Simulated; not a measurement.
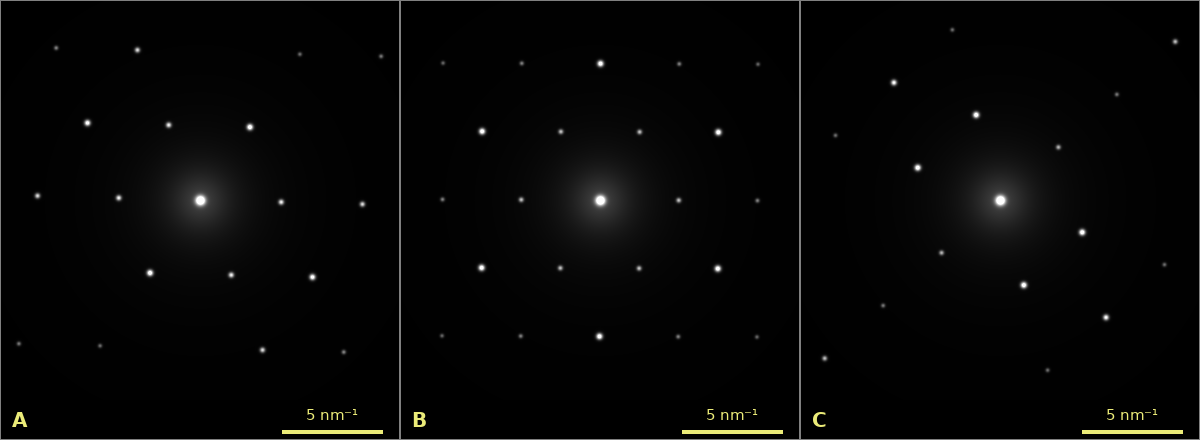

The patterns are kinematic simulations for 200 kV electrons (no multiple scattering; isotropic B = 0.5 Å²).

All three come from Ta, space group P6_3/mmc (No. 194), a = 2.93 Å, c = 9.97 Å (hexagonal axes). Structure: the input geometry of an electronic-structure calculation (not necessarily at equilibrium); the starting structure was generated, so it need not be a known form of this composition.

> Assign the zone axes [001], [201], [211] to A, B and C.

A is [211]: centred rectangular net of 0 1 -1 at d = 2.46 Å and -1 1 1 at d = 2.46 Å, at 65.9°. B is [001]: hexagonal net of 1 -1 0 at d = 2.54 Å and 1 0 0 at d = 2.54 Å, at 60.0°. C is [201]: centred rectangular net of 0 1 0 at d = 2.54 Å and 1 0 -2 at d = 2.26 Å, at 63.5°.

Time and hardware: the run behind this (4 atoms in its input) took 25 s of wall time on one thread of Intel Xeon Platinum 8259CL (Skylake/Cascade Lake). The host was shared, and the program was a development build.
